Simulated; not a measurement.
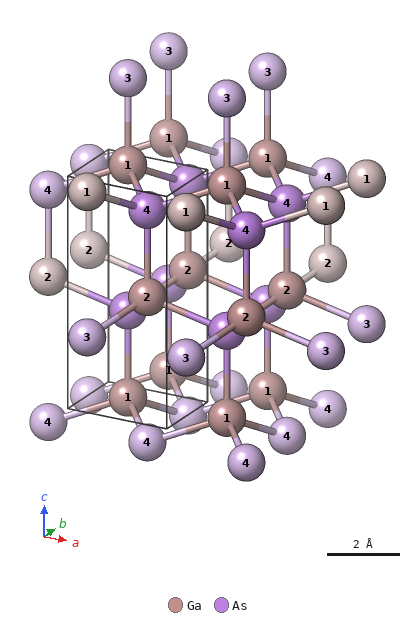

Fig. 1: The structure as given in the input (ball-and-stick view of the cell of the calculation, repeated 2 × 2 × 1, seen slightly off an axis; neighbours outside the cell are drawn fainter; atoms are numbered from 1 in the order of the input). Near neighbours in the crystal (not all of them lie inside the picture): Ga has 4 As at 2.45 to 2.46 Å; As has 4 Ga at 2.45 to 2.46 Å.

# GaAs: GW calculation

The run: GW calculation of GaAs (4 atoms in the cell). Method and program: G0W0 on PBE, plane waves, PAW, no spin polarisation.

The structure was built on a prototype by a generator. The geometry comes from this level: r2SCAN. It belongs to a series of runs on one base structure; here: bands and screening cutoff. Figures and captions count atoms from 1; the log counts them from 0 in places.

Output
```
Engine: dft, x86_64-unknown-linux-gnu
Pseudopotentials: kind: paw
Pseudopotential: Ga, paw, valence charge 13, recommended cutoff 420 eV (normal), Ga.paw
Pseudopotential: As, paw, valence charge 15, recommended cutoff 420 eV (normal), As.paw
Functional definition: PBE
  parameter kappa = 0.804
  parameter beta = 0.06672455060314922
  exchange = pbe_x(kappa = kappa, mu = beta*pi^2/3)
  correlation = pbe_c(beta = beta)
Crystal: 4 atoms, lattice volume = 90.983 Å³
Basis set: ecut = 420 eV, 1763 PW (Γ)
Bands: 34, of which v1, the nominal top of the filled ones, is band 28 counted from 1 (27 counted from 0)
Symmetry: 12 space group operations
Space group: P63mc (ITA 186), of the structure as read, at distance tolerance 4.5e-5 Å
k-points: 14 of 72
Non-local potential: Ga, projectors of the file, l = 0: 2, l = 1: 2, l = 2: 3, l = 3: 1
Non-local potential: As, projectors of the file, l = 0: 2, l = 1: 2, l = 2: 3, l = 3: 1
PAW form: soft (Blöchl's): semilocal exchange-correlation on the pseudo side does not see the compensation charge
PAW one-centre angular grid: Ga, 590 points (default); XC on 64 Gauss nodes
PAW one-centre angular grid: As, 590 points (default); XC on 64 Gauss nodes
Initial density: superposition of atomic densities (neutral atoms: chi_scale 0, normalization atom), corrected by the library's trained network
Initial wavefunctions: pseudopotential atomic-orbital guess
Functional: x = pbe(κ = 0.804, μ = 0.2195149727645171), c = pbe(β = 0.06672455060314922)
SCF iter   1: F=—  HF=-17279.635419 eV  |F-HF|=—  |Δ(HF+E_count)|=         —  Δρ=1.58e-3  dr2=3.56e-3  ethr=1.77e-3  ⟨swp⟩=4.9  Hψ=1582  notcnv=0  defer=43
preconditioner: auto → Resta (q_TF=auto, 2.516 Å⁻¹)  ε∞=3.5  [insulator: Δε(μ)=0.458 eV  Ē_g=14.659 eV  n_scr=22 (ndim 8)  ℏωp=23.4 eV  f_vac=0.084  ε∞_Penn≈3.5]
SCF iter   2: F=—  HF=-17279.632999 eV  |F-HF|=—  |Δ(HF+E_count)|=   2.42e-3  Δρ=8.38e-4  dr2=7.97e-4  ethr=6.35e-6  ⟨swp⟩=2.0  Hψ=869  notcnv=0  defer=55
SCF iter   3: F=—  HF=-17279.632901 eV  |F-HF|=—  |Δ(HF+E_count)|=   9.74e-5  Δρ=3.81e-4  dr2=1.92e-4  ethr=1.42e-6  ⟨swp⟩=2.0  Hψ=733  notcnv=0  defer=55
SCF iter   4: F=—  HF=-17279.632934 eV  |F-HF|=—  |Δ(HF+E_count)|=   3.22e-5  Δρ=1.51e-4  dr2=2.27e-5  ethr=3.42e-7  ⟨swp⟩=2.0  Hψ=581  notcnv=0  defer=50
SCF iter   5: F=—  HF=-17279.632951 eV  |F-HF|=—  |Δ(HF+E_count)|=   1.78e-5  Δρ=4.28e-5  dr2=1.95e-6  ethr=4.05e-8  ⟨swp⟩=2.0  Hψ=706  notcnv=0  defer=22
SCF iter   6: F=—  HF=-17279.632952 eV  |F-HF|=—  |Δ(HF+E_count)|=   1.12e-6  Δρ=1.08e-5  dr2=7.79e-8  ethr=1.79e-10  ⟨swp⟩=7.9  Hψ=1972  notcnv=0
SCF iter   7: F=-17279.632952 eV  HF=-17279.632953 eV  |F-HF|=4.03e-9  |Δ(HF+E_count)|=   3.69e-8  Δρ=2.78e-6  dr2=6.50e-9  ethr=1.39e-10  ⟨swp⟩=3.0  Hψ=1274  notcnv=0
SCF 1 converged in 7 iterations: F = -17279.632952 eV  dr2 = 6.50e-9
  greatest PAW one-centre occupation: 0.999 electrons in one spin orbital (limit 2), on the As atom at site 3 (counted from 0), in its partial waves of l = 2
NSCF: frozen V_eff on 14 k-points
G₀W₀ screening: q 1/14
G₀W₀ screening: q 2/14 (q-point 11)
G₀W₀ screening: q 3/14 (q-point 12)
G₀W₀ screening: q 4/14 (q-point 3)
G₀W₀ screening: q 5/14 (q-point 4)
G₀W₀ screening: q 6/14 (q-point 5)
G₀W₀ screening: q 7/14 (q-point 6)
G₀W₀ screening: q 8/14 (q-point 9)
G₀W₀ screening: q 9/14 (q-point 10)
G₀W₀ screening: q 10/14 (q-point 7)
G₀W₀ screening: q 11/14 (q-point 8)
G₀W₀ screening: q 12/14 (q-point 13)
G₀W₀ screening: q 13/14 (q-point 14)
G₀W₀ screening: q 14/14 (q-point 2)
G₀W₀ self-energy: k 1/11
G₀W₀ self-energy: k 2/11
G₀W₀ self-energy: k 3/11
G₀W₀ self-energy: k 4/11
G₀W₀ self-energy: k 5/11
G₀W₀ self-energy: k 6/11
G₀W₀ self-energy: k 7/11
G₀W₀ self-energy: k 8/11
G₀W₀ self-energy: k 9/11
G₀W₀ self-energy: k 10/11
G₀W₀ self-energy: k 11/11
SCF converged after 7 iterations
Free energy (F): -17279.632952 eV
Harris-Foulkes:  -17279.632953 eV  (|F-HF|=4.03e-9)
Internal energy: -17279.632952 eV  (E = F + TS)
E sigma→0 (E₀):  -17279.632952 eV
Fermi energy:    8.188477 eV
--- Per-component energies (eV) ---
  E_band       = -628.440438
  E_kinetic    = 438.620745
  E_local      = -7865.531389  (includes V_loc(G=0)·N_el)
  E_nonlocal   = -491.378056
  E_hartree    = 3962.121297
  E_xc         = -296.729815
  E_vxc        = -274.727557  (∫ρ·V_xc dr)
  E_paw        = -7648.866783  (= ΣΔE_a)
  E_vpaw       = -359.662151  (= ΣTr[D̂ρ^β])
  E_aug_tail   = -0.000241  (compensation charges beyond the density's cutoff)
  E_ewald      = -5377.868710
  E_smearing   = -0.000000  (= −TS)
  E_closure    = 0.000000  (closes the sum)
  Σ components = -17279.632952   (vs F -17279.632952, Δ=0.00e0)
--- Band table (eV; the first three rows and the last of 14) ---
  k-point 0: bands = ["-27.0367", "-27.0365", "-27.0322", "-27.0322", "-27.0316", "-27.0316", "-27.0232", "-27.0232", "-27.0227", "-27.0227", "-6.7668", "-6.6885", "-6.6839", "-6.6839", "-6.6711", "-6.6711", "-6.6168", "-6.6168", "-6.6049", "-6.6049", "-4.5966", "-2.8674", "1.4822", "6.9411", "6.9411", "8.0008", "8.1885", "8.1885", "8.6550", "8.8934", "11.6754", "11.6754", "12.0488", "13.5796"]
  k-point 1: bands = ["-27.0366", "-27.0366", "-27.0319", "-27.0319", "-27.0319", "-27.0319", "-27.0229", "-27.0229", "-27.0229", "-27.0229", "-6.7297", "-6.7297", "-6.6782", "-6.6782", "-6.6782", "-6.6782", "-6.6102", "-6.6102", "-6.6102", "-6.6102", "-3.9175", "-3.9175", "3.9240", "3.9240", "7.4779", "7.4779", "7.4779", "7.4779", "9.6211", "9.6211", "12.4905", "12.4905", "12.4905", "12.4905"]
  k-point 2: bands = ["-27.0365", "-27.0363", "-27.0323", "-27.0321", "-27.0317", "-27.0315", "-27.0232", "-27.0229", "-27.0228", "-27.0225", "-6.7747", "-6.7072", "-6.6825", "-6.6783", "-6.6638", "-6.6636", "-6.6196", "-6.6162", "-6.6088", "-6.6034", "-4.3113", "-2.6524", "1.6000", "5.1671", "5.8806", "6.4489", "7.6173", "7.8294", "9.9717", "10.2627", "11.8315", "12.2532", "12.4293", "13.8655"]
  k-point 13: bands = ["-27.0359", "-27.0359", "-27.0319", "-27.0319", "-27.0317", "-27.0317", "-27.0225", "-27.0225", "-27.0225", "-27.0225", "-6.7796", "-6.7796", "-6.6570", "-6.6570", "-6.6558", "-6.6558", "-6.6134", "-6.6134", "-6.6132", "-6.6132", "-2.2714", "-2.2714", "1.4642", "1.4642", "4.3486", "4.3486", "6.4401", "6.4401", "10.2373", "10.2373", "12.9278", "12.9278", "14.3884", "14.3884"]
--- G₀W₀: contour deformation, 8 samples at zero and on the imaginary axis and 1 off it, 72 q-points, 342 empty bands' worth ---
  eigenvalues of the whole cell's RPA ε∞ on this k-mesh (on a slab, of 1 + 4πα/V) = 40.0102, 74.3219, 74.3219; static W/v taken at q = 0 is 0.018016
  bands read: the sum over 370 bands ends inside a degenerate multiplet in 2 slots, whose members it reads at an even weight; the widest, k=1: bands 369 to 372 (counted from 1) at 2/4 each
  gw.qp_kpoints: band_edges: 11 of 14 stored k-points solved, in 1 pass; an edge of the gap read off the rows below is read off those points alone
    valence top: of the k-points left out ik 8 came nearest to being solved in a further pass, in band 28 (counted from 1, as in the quasiparticle table): it holds the edge there only if its correction is more favourable than any solved in that band by at least 1.206 eV; those differ by 0.099 eV
    conduction bottom: of the k-points left out ik 10 came nearest to being solved in a further pass, in band 29 (counted from 1, as in the quasiparticle table): it holds the edge there only if its correction is more favourable than any solved in that band by at least 1.898 eV; those differ by 0.443 eV
    ik  band        ε_KS         Σx   Σc(E_QP)       V_xc       Z   E_QP_lin       E_QP  E_QP is
     0    27      8.1885   -16.7934     0.9698   -15.3420  0.7428     7.6901     7.7069  root
     0    28      8.1885   -16.7934     0.9698   -15.3420  0.7428     7.6901     7.7069  root
     0    29      8.6550   -12.1095    -3.7479   -16.0813  0.7540     8.8815     8.8789  root
     0    30      8.8934    -9.7995    -3.6695   -13.5184  0.7560     8.9428     8.9427  root
     1    27      7.4779   -16.3946     1.2265   -14.6465  0.7392     6.9360     6.9563  root
     1    28      7.4779   -16.3946     1.2265   -14.6465  0.7392     6.9360     6.9563  root
     1    29      9.6211    -9.7994    -3.8709   -13.7617  0.7529     9.7129     9.7125  root
     1    30      9.6211    -9.7994    -3.8709   -13.7617  0.7529     9.7129     9.7125  root
     2    27      7.6173   -16.3864     1.1975   -14.6797  0.7384     7.0891     7.1081  root
     2    28      7.8294   -16.5849     1.1094   -14.9736  0.7407     7.3092     7.3275  root
     2    29      9.9717    -9.8912    -3.8770   -13.8278  0.7482    10.0314    10.0313  root
     2    30     10.2627   -10.2211    -3.9027   -14.1829  0.7470    10.3220    10.3218  root
     3    27      7.0303   -16.0967     1.3720   -14.1876  0.7351     6.4712     6.4933  root
     3    28      7.0303   -16.0967     1.3720   -14.1876  0.7351     6.4712     6.4933  root
     3    29     10.5956    -9.1504    -4.0876   -13.2928  0.7458    10.6505    10.6503  root
     3    30     10.5956    -9.1504    -4.0876   -13.2928  0.7458    10.6505    10.6503  root
     4    27      6.5513   -15.5174     1.4624   -13.5171  0.7304     5.9906     6.0133  root
     4    28      7.2247   -16.3573     1.3806   -14.4446  0.7358     6.6709     6.6925  root
     4    29      9.7208    -8.1419    -3.7617   -11.8198  0.7552     9.6374     9.6370  root
     4    30     10.5656    -9.6245    -4.1742   -13.9094  0.7452    10.6770    10.6764  root
     5    27      6.3653   -15.8688     1.6516   -13.6569  0.7277     5.7795     5.8050  root
     5    28      6.3653   -15.8688     1.6516   -13.6569  0.7277     5.7795     5.8050  root
     5    29      9.8668    -8.5542    -3.8374   -12.3550  0.7533     9.8303     9.8302  root
     5    30      9.8668    -8.5542    -3.8374   -12.3550  0.7533     9.8303     9.8302  root
     6    27      5.7699   -15.0702     1.7539   -12.7499  0.7209     5.1766     5.2034  root
     6    28      6.9703   -16.2871     1.4920   -14.2516  0.7334     6.4037     6.4268  root
     6    29      9.5151    -7.8371    -3.7332   -11.4636  0.7573     9.4089     9.4084  root
     6    30     10.4822    -9.2801    -4.1332   -13.5021  0.7475    10.5715    10.5711  root
     7    27      6.0970   -15.8042     1.7668   -13.4693  0.7248     5.5016     5.5288  root
     7    28      6.0970   -15.8042     1.7668   -13.4693  0.7248     5.5016     5.5288  root
     7    29      9.4741    -8.7209    -3.7366   -12.4071  0.7551     9.4239     9.4237  root
     7    30      9.4741    -8.7209    -3.7366   -12.4071  0.7551     9.4239     9.4237  root
    11    27      6.2278   -15.8299     1.6880   -13.5895  0.7261     5.6507     5.6754  root
    11    28      6.2278   -15.8299     1.6880   -13.5895  0.7261     5.6507     5.6754  root
    11    29     10.2413    -8.9144    -3.9932   -12.9106  0.7487    10.2443    10.2443  root
    11    30     10.2413    -8.9144    -3.9932   -12.9106  0.7487    10.2443    10.2443  root
    12    27      5.1242   -15.3337     2.1293   -12.6340  0.7074     4.5252     4.5538  root
    12    28      5.3713   -15.5508     2.1747   -12.7959  0.7089     4.7608     4.7910  root
    12    29     10.4161    -6.0943    -3.8515    -9.7270  0.7580    10.1993    10.1973  root
    12    30     12.8973    -9.7698    -5.1086   -15.0556  0.7036    13.0762    13.0744  root
    13    27      6.4401   -16.0517     1.6534   -13.8455  0.7277     5.8631     5.8873  root
    13    28      6.4401   -16.0517     1.6534   -13.8455  0.7277     5.8631     5.8873  root
    13    29     10.2373    -8.6682    -4.0798   -12.7747  0.7490    10.2640    10.2640  root
    13    30     10.2373    -8.6682    -4.0798   -12.7747  0.7490    10.2640    10.2640  root
```

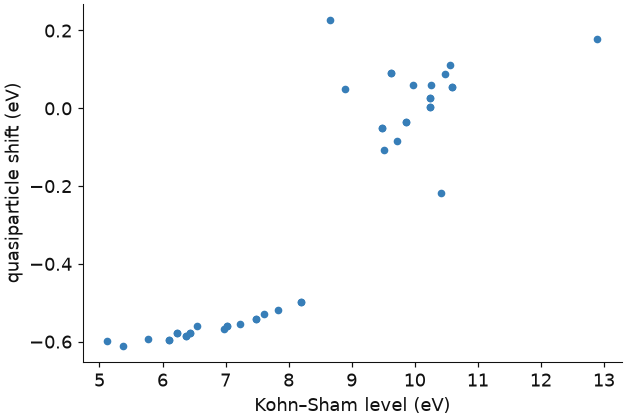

Fig. 2: Quasiparticle corrections (linearised) against the Kohn–Sham levels, for the bands and k-points computed. On this mesh the gap goes from 0.47 to 1.17 eV.

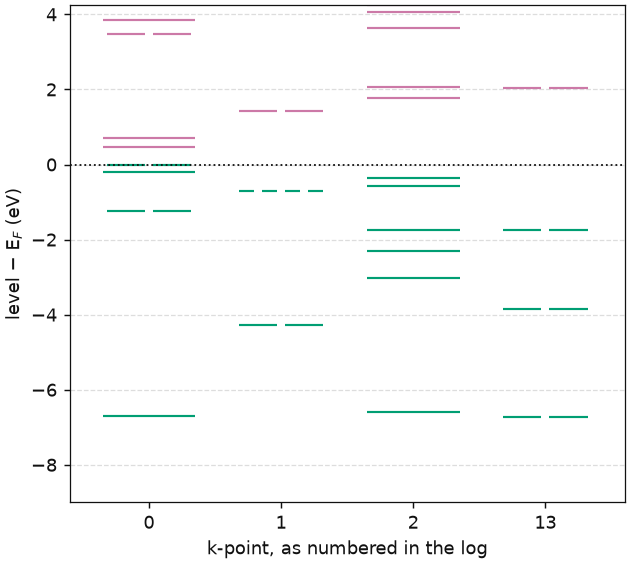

Fig. 3: Kohn–Sham levels near the Fermi level (dotted) at the few k-points that the log prints; levels within 0.02 eV of each other stand side by side. Among these points the highest filled and lowest empty levels are 0.47 eV apart, which is the gap on the mesh.

The run was set up as follows.

The input
```yaml
crystal:
  lattice:
    - [3.9943924251, 0.0, 0.0]
    - [-1.9971962126, 3.4592453128, 0.0]
    - [0.0, 0.0, 6.5845663789]
  atoms:
    - { symbol: Ga, position: [0.3333333333, 0.6666666667, 0.0005888405] }
    - { symbol: Ga, position: [0.6666666667, 0.3333333333, 0.5005888405] }
    - { symbol: As, position: [0.3333333333, 0.6666666667, 0.3744111595] }
    - { symbol: As, position: [0.6666666667, 0.3333333333, 0.8744111595] }
kpoints:
  mp_grid: { grid: [6, 6, 2] }
hamiltonian:
  xc: pbe
scf:
  occupations: { method: fixed }
gw:
  n_empty_bands: 342
  ecut_chi: 140
  qp_bands: [v2, c2]
  qp_kpoints: band_edges
  screening: { model: contour_deformation }
```

Launch command:
```bash
dft run input.yaml --threads 2 --pin off --max-ram 3686MiB --backend cpu --events-out ev --progress --plain --runs-dir out
```

Results in brief

| quantity | value |
| --- | --- |
| outcome | converged |
| space group (tolerance 0.01 Å) | P6₃mc (186) |
| electrons treated | 56 |
| free energy | −17279.6330 eV |
| Fermi energy | 8.188 eV |
| gap on the k-point mesh | 0.47 eV |
| quasiparticle gap on the mesh | 1.17 eV |
| hardware | 2 threads of AMD EPYC (Zen 3), 16 GiB of memory available, shared host |
| wall time | 12 min (CPU time 23 min) |
| peak memory | 1.2 GiB |

Notes

The GW levels are not extrapolated in basis or mesh.
